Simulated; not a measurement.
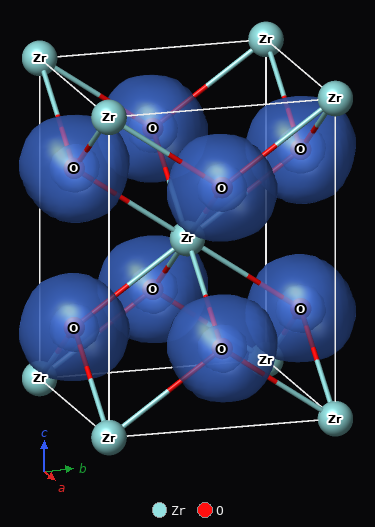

Figure. ZrO$_{2}$. Isosurface of the electron localisation function at 0.7 (blue), seen slightly off an axis. Core shells and regions of very low density are left out. Sticks mark near contacts.

Space group Immm; started from the fluorite prototype, which need not be the ambient phase; changed on purpose from its base cell (shear xy strain +2.0%); computed pressure about 4 GPa in this cell.

These are results of DFT, PBE, plane waves, PAW, not measurements.

In a PAW calculation such maps are meaningful between the atoms, not at the nuclei.

```
Zr O
1.0
     2.51927   -2.51927    0.00000
     2.57016    2.57016    0.00000
     0.00000    0.00000    5.08943
Zr O
2 4
Direct
  0.00000 0.00000 0.00000
  0.50000 0.50000 0.50000
  0.00000 0.50000 0.24865
  0.50000 0.00000 0.74865
  0.50000 0.00000 0.25135
  0.00000 0.50000 0.75135
```

Question: Describe the localisation domains.

Answer: At this value the surface marks out four regions wrapped around O (the valence shell of each), counted in one cell of 6 atoms. Any copies at cell faces, edges or corners count once.

Values along some short contacts:
Zr–O (2.19 Å): the ELF peaks at about 0.85 in the valence shell of O, 0.6 Å from its nucleus, and drops to about 0.20 between the two atoms; no localised pair shows between them.

Time and hardware: the PBE single point behind this (3 atoms in its input) took 5.4 s on 2 threads (processor not recorded). Command: `dft run input.yaml --threads 2 --pin off --max-ram 2211MiB --backend cpu --events-out ev --progress --plain --runs-dir out`. The program was a development build.
